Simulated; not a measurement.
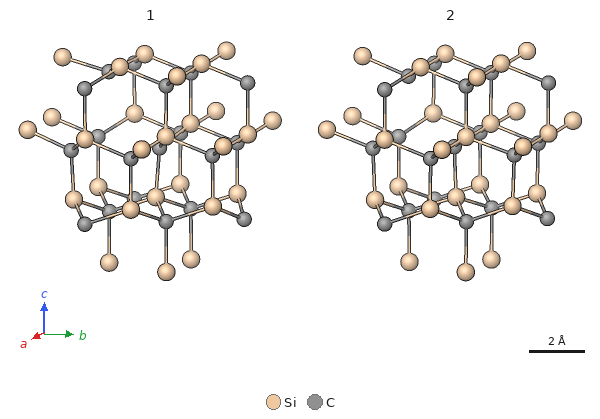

Two geometries of a defect cell of composition Si46C48 (cell charge −1), drawn at one scale. One is the start of a relaxation, the other its converged end. A ball-and-stick model of the atoms within 5.0 Å of the atom that moves most (axes of the cell of the calculation (origin shifted)), seen slightly off an axis.

The calculation used an electronic-structure code, DFT, PBEsol, PAW, plane waves. (plane-wave cutoff 420 eV; k-point mesh 1 × 1 × 1; mesh shifted by (0.25, 0.25, 0.25); collinear spin; atoms relaxed in a fixed cell; force threshold 0.03 eV/Å; at most 80 steps)

Question: Which of the two is the end point?

Answer: Structure 1 is the relaxed one. The atom that moves furthest is a C atom (0.20 Å roughly along [0 3 −1]). Largest moves by element: C 0.20 Å, Si 0.06 Å. The cell doesn't change. Some distances before and after: C–Si 1.934 → 1.844 Å, C–Si 1.904 → 1.829 Å, C–Si 1.918 → 1.854 Å, C–Si 1.825 → 1.885 Å. Among the angles between lasting bonds that change: C–Si–C 106.2° → 113.9°, Si–C–Si 108.0° → 115.4°, Si–C–Si 106.9° → 113.7°. Over 4 geometry steps the energy falls by 2.590 eV per cell of the calculation. Largest force component: 2.1 eV/Å at the start, 0.0057 eV/Å at the end. The program noted that the starting moments weren't kept.

Limits of the set-up: the cell is charged, on a uniform background, and energies carry no finite-size correction.

Time and hardware: the PBEsol relaxation behind this (94 atoms in its input) took 5.2 s of wall time on one NVIDIA GB200 GPU, with 8 threads of Arm Neoverse V2. Launch command: `dft run in.yaml --threads 8 --pin off --max-ram 118750MiB --runs-dir r --events-out ev --progress --plain --backend cuda --devices 0, --max-vram 170GiB`. The host was shared, so the time is rough. The program was a development build.
